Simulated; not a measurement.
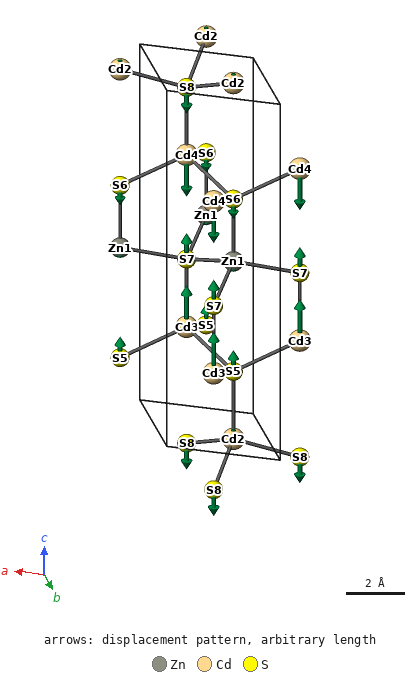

One vibrational mode of solid ZnCd₃S₄ (a generated structure) at the zone centre. The green arrows are the displacements of the atoms (eigenvector over the root of the mass), of arbitrary overall length and sign. The picture is a ball-and-stick view of the cell of the calculation, seen from a free direction.

Level of theory: DFT PBE, scalar-relativistic, plane waves, PAW. Settings: plane-wave cutoff 420 eV; k-point mesh 12 × 12 × 2; occupations fixed; no spin polarisation.

Frequencies are those without the non-analytic (LO–TO) term.

Describe the mode and give its frequency.

Answer. This is the A₁ mode at 2.99 THz, optical level 4 of 14, counted from below, infrared- and Raman-active by symmetry. All motion is along c; the kinetic energy is shared as Cd 87 %, S 13 %. Its infrared intensity is 0.0019 (D/Å)²/amu.

Time and hardware: a run of the PBE phonon calculation behind this took 29 min on 4 threads of Arm Neoverse V2, with a peak memory of 3.7 GiB. The host was shared, and the program was a development build.
